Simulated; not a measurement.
Input of the run:

```
crystal:
  lattice:
    - [2.0492345095, 1.1831260957, 7.3107222183]
    - [-2.0492345095, 1.1831260957, 7.3107222183]
    - [0.0, -2.3662521914, 7.3107222183]
  atoms:
    - { symbol: Tl, position: [0.5, 0.5, 0.5] }
    - { symbol: Bi, position: [0.0, 0.0, 0.0] }
    - { symbol: S, position: [0.2618843585, 0.2618843585, 0.2618843585] }
    - { symbol: S, position: [0.7381156415, 0.7381156415, 0.7381156415] }
basis:
  ecutwfc: 420
  ecutrho_ratio: 4
kpoints:
  mp_grid: { grid: [8, 8, 8] }
  band_path:
    path:
      - [[0.0, 0.0, 0.0], [0.5, 0.5, 0.5], [0.81587309, 0.18412691, 0.5]]
      - [[0.5, -0.18412691, 0.18412691], [0.5, 0.0, 0.0], [0.0, 0.0, 0.0], [0.34206345, -0.34206345, 0.0]]
      - [[0.65793655, 0.0, 0.34206345], [0.5, 0.0, 0.5], [0.0, 0.0, 0.0]]
    npoints: 10
hamiltonian:
  xc: pbesol
scf:
  occupations: { method: gaussian, width: 0.05 }
output:
  forces: true
  stress: true
  eigenvalues: true
  populations: true
  eigenstates:
    nscf_kmesh: { grid: [12, 12, 12] }
    de_dk: true
    e_range: [-2.5, 2.746379971087]
  write_density: true
  write_potential: true
  elf: true
  volumetric_format: npy
magnetization:
  noncollinear: true
  spin_orbit: true
```

Command:
```bash
dft run input.yaml --threads 8 --pin off --max-ram 15360MiB --backend cpu --events-out ev --progress --plain --runs-dir out
```

What will the band structure look like? The path is Γ–T–H2|H0–L–Γ–S0|S2–F–Γ.

The bands leave a gap. The gap along this path is 0.18 eV, from the valence-band top at Γ to the conduction-band bottom at F; the smallest direct gap, at Γ, is only slightly larger at 0.19 eV. The top valence band spans 1.9 eV and the lowest conduction band 2.2 eV. The direct gaps are 0.19 eV at Γ, 0.21 eV at F and 1.48 eV at T.

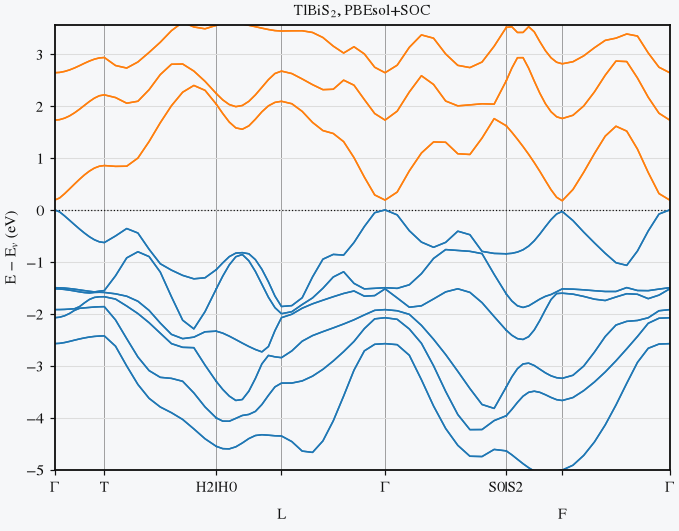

Band structure. Energies are counted from the top of the valence band.

Run time: the PBEsol single point with spin-orbit coupling behind this (4 atoms in its input) needed 12 s of wall time on 8 threads of AMD EPYC 9R45 (Zen 5), with a peak memory of 1.8 GiB. The host was shared with other jobs. The program was a development build.
